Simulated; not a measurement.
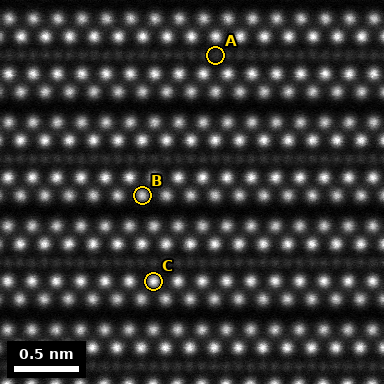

Integrated-DPC-like image of PbIF (P4/nmm, No. 129) along [210]. Simulated as the projected potential of neutral atoms (B = 0.3 Å²) blurred by a 0.51 Å probe, the thin-sample limit of integrated differential phase contrast. Shot noise and a slight drift were added. Structure used: the geometry relaxed (final pressure about 5 GPa) with DFT, PAW plane waves, pbe, spin-orbit; the starting structure was generated, so it need not be a known form of this composition.

```yaml
crystal:
  lattice:
    - [4.21669, 0.00000, 0.00000]
    - [0.00000, 4.21669, 0.00000]
    - [0.00000, 0.00000, 8.03739]
  atoms:
    - { symbol: Pb, position: [0.00000, 0.50000, 0.17908] }
    - { symbol: Pb, position: [0.50000, 0.00000, 0.82092] }
    - { symbol: I, position: [0.00000, 0.50000, 0.64680] }
    - { symbol: I, position: [0.50000, 0.00000, 0.35320] }
    - { symbol: F, position: [0.50000, 0.50000, 0.00000] }
    - { symbol: F, position: [0.00000, 0.00000, 0.00000] }
```

Q: What lies under each ring?

A: F (1 F per 9.43 Å along the beam; about 20 % of the brightest peak). B: I (1 I per 9.43 Å along the beam; about 80 % of the brightest peak). C: Pb (1 Pb per 9.43 Å along the beam; the brightest kind). Brightness is counted from the darkest point of the image.

The run behind this (6 atoms in its input) took 5.9 min (wall time) on 2 threads of AMD EPYC 7R43 (Zen 3). Launch command: `dft run input.yaml --threads 2 --pin off --max-ram 3584MiB --backend cpu --events-out ev --progress --plain --runs-dir out`. The host was shared, and the program was a development build.
